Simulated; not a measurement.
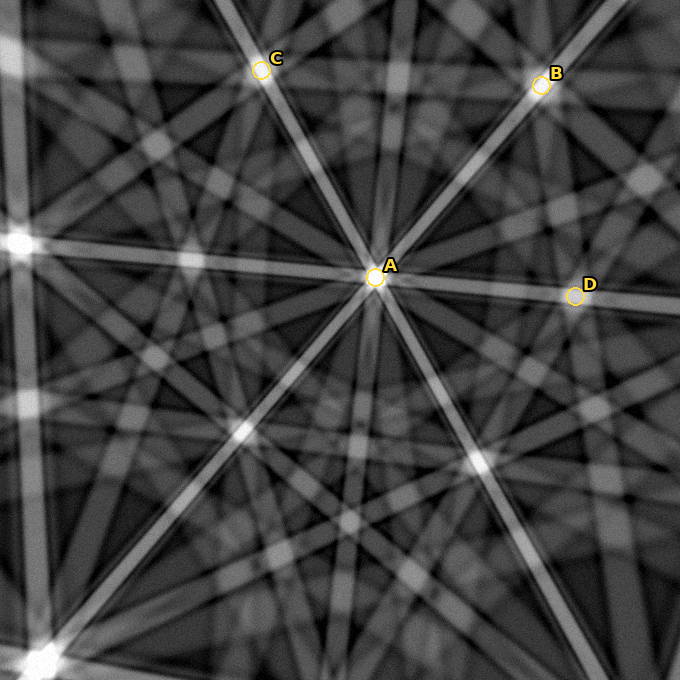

Simulated Kikuchi (electron backscatter) pattern at 30 kV: kinematic bands of width 2θ(Bragg) in gnomonic projection, seen from the camera side; the frame spans ±42° from its centre. Crystal: Hf, space group Fm-3m (No. 225), a = 4.485 Å. Structure: coordinates from a relaxation with DFT PBE, scalar-relativistic, plane waves, PAW; the starting structure was generated, so it need not be a known form of this composition.

Pole A is [110] and pole B is [21-1].

> Index the poles C and D.

C is [12-1], 30.0° from A and 33.6° from B. D is [310], 26.6° from A and 25.4° from B.

> Which band joins A and B, and how wide is it?

It comes from the planes common to both zones. The strongest order is 1 -1 1 with d = 2.589 Å, so the band is 2θ = 1.5° wide (λ = 0.0698 Å). Other orders of the same planes (2 -2 2) lie on the same centre line with other widths.

Timing: the PBE cell relaxation behind this needed 15 s of wall time on one thread (processor not recorded). The program was a development build.
